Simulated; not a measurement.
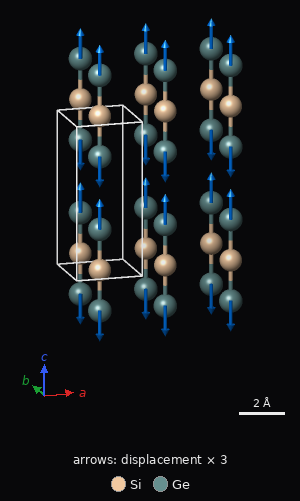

This is a relaxation of a crystal of SiGe$_{2}$ (a generated structure, set up in P4/mmm) (coarse preliminary run). The starting structure is drawn; blue arrows show the displacements (the part carried along by the change of the cell is left out), 3 times their true length.

Style: ball-and-stick. Shown: the cell of the calculation, repeated 3 × 2 × 1 with one cell outlined, slightly off an axis.

Computed with DFT PBE, scalar-relativistic, plane waves, PAW. Set-up: plane-wave cutoff 420 eV; k-point mesh 6 × 6 × 4; occupations gaussian; smearing width 0.1 eV; no spin polarisation; cell and atoms relaxed; force threshold 0.04 eV/Å; at most 70 steps.

### Atoms of which element are displaced furthest, and by how much?

Germanium: up to 0.48 Å, against 0.00 Å for silicon.

### Describe the change and its energy.

The largest moves relative to the cell, 0.48 Å, are those of Ge atoms. Si stays in place. The volume changes by −17.3 %, with a = b 3.073 → 2.698 Å (−12.2 %), c 7.169 → 7.692 Å (+7.3 %). Some distances before and after: Ge–Si 1.895 → 2.509 Å, Si–Si 3.073 → 2.698 Å. The space group stays P4/mmm (No. 123). After 5 accepted moves (7 points after the start) the energy has fallen by 5.062 eV per cell of the calculation. The largest force component goes from 11 to 0.006 eV/Å. Pressure: 27.42 GPa at the start and 0.13 GPa at the end. The line search rejected the trial step at point 4 of the run, counted from 0. The SCF was repeated once at an unchanged geometry on a basis and grid sized afresh for the cell, which shifted the energy by 1.0 meV per cell of the calculation at most.

Timing: the PBE cell relaxation behind this (3 atoms in its input) took 20 s (wall time) on one thread of Arm Neoverse V1, with a peak memory of 0.35 GiB. The command was `dft run input.yaml --threads 1 --pin off --max-ram 2560MiB --backend cpu --events-out ev --progress --plain --runs-dir out`. The host was shared, and the program was a development build.
